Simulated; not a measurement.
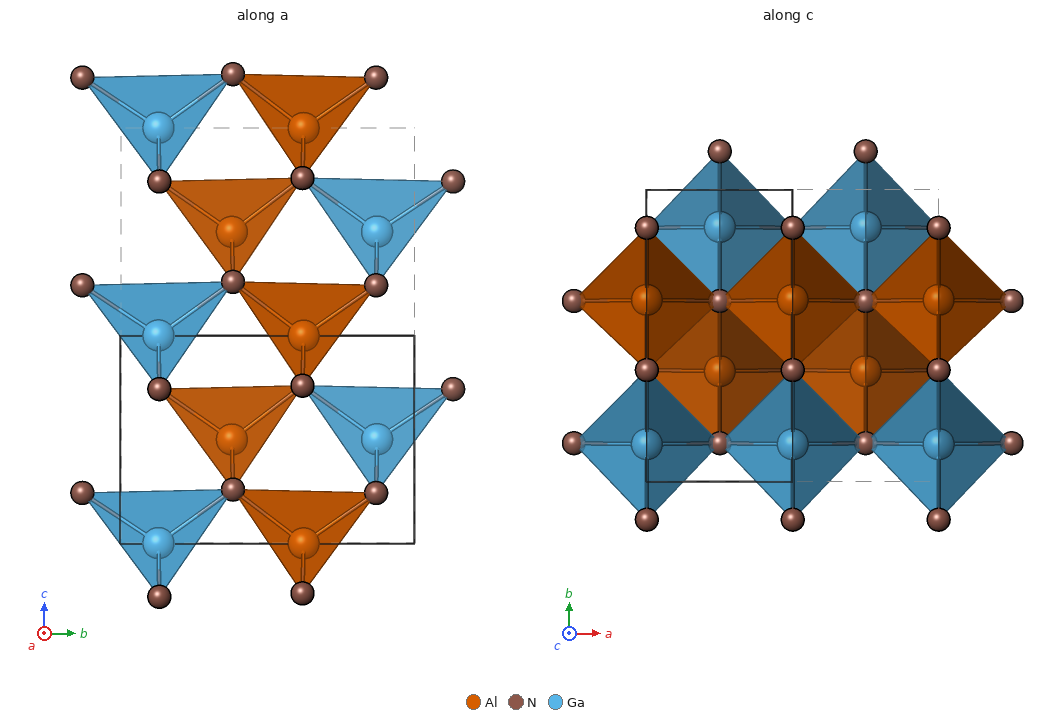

Polyhedral drawing of the structure, looking along the a axis and along the c axis. Solid lines give the conventional unit cell, repeated here 2×1×2 times. Some atoms of the next cells are drawn as well.

AlGaN2, space group Pmn2_1 (No. 31), a = 3.13 Å, b = 6.27 Å, c = 4.43 Å, α = 90.00°, β = 90.00°, γ = 90.00°.

Level of theory and settings: difference of finished runs, DFT, PBE0, plane waves, PAW, E_cut = 420 eV.

Question: Predict the gap.

Answer: An insulator at this level, with a gap of 4.74 eV.

It goes back to a structure type filled with these elements by a generator (whether the compound takes this form wasn't checked). Earlier steps of the study, as a rule a relaxation of our own, may have changed the cell and positions, so they can lie some per cent off the listed ones. It was the input of a calculation with the program.
